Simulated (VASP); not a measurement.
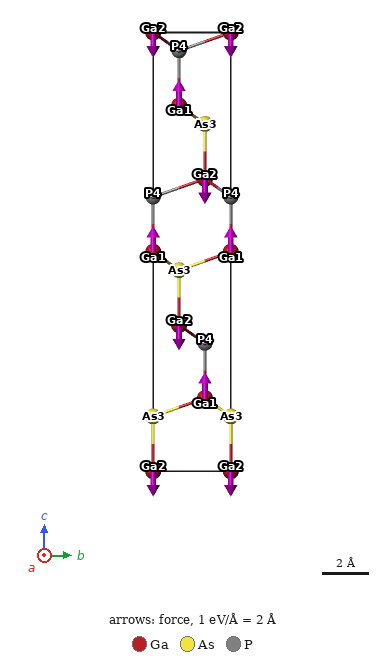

Starting geometry of solid Ga₂AsP (a generated structure, set up in R3m) with the computed forces as purple arrows. Style: ball-and-stick. Shown: the conventional cell (3 times the calculation's cell), along the a axis. Lengths and directions refer to the drawn axes.

The run lets cell and atoms move.

Computed with Kohn-Sham DFT of a periodic cell, LDA, VASP PAW LDA potentials, recommended (VASP 6.6.1).

Input file:
```
PREC = Accurate
ENCUT = 300
EDIFF = 1E-6
ISMEAR = 0
SIGMA = 0.02
LREAL = F
LASPH = T
NELM = 60
ALGO = Normal
ISIF = 3
LWAVE = F
LCHARG = F
GGA = CA
IBRION = 2
NSW = 60
EDIFFG = -0.02
```

Launched with:
```bash
cat potpaw_LDA.64/Ga_d/POTCAR potpaw_LDA.64/As/POTCAR potpaw_LDA.64/P/POTCAR > POTCAR
mpirun -np 1 vasp_std > vasp.out
```

Question: Is this structure relaxed? If not, where do the atoms go?

Answer: It isn't relaxed: the largest force vector, on Ga1, is 0.58 eV/Å. The atoms end up moving mostly along the starting forces (cosine between the two patterns 0.99). Ga2 moves most relative to the cell: 0.050 Å along −c. Largest moves by element: Ga 0.050 Å, P 0.006 Å. As stays in place. Cell: a = b 3.960 → 3.904 Å (−1.4 %), c 19.402 → 18.956 Å (−2.3 %). Volume −5.1 %. Among the contacts that change: Ga1–P4 2.425 → 2.331 Å, Ga2–P4 2.425 → 2.370 Å, Ga1–As3 2.425 → 2.403 Å, Ga2–As3 2.425 → 2.419 Å. The space group stays R3m (No. 160). The energy falls by 84.7 meV per cell of the calculation in 7 geometry steps. The largest force component goes from 0.33 to 0.0034 eV/Å. The pressure goes from −3.74 to −0.01 GPa.

The LDA cell relaxation behind this (4 atoms in its input) needed 62 s of wall time on one MPI rank of Intel Xeon Platinum 8375C (Ice Lake). The host was shared with other jobs.
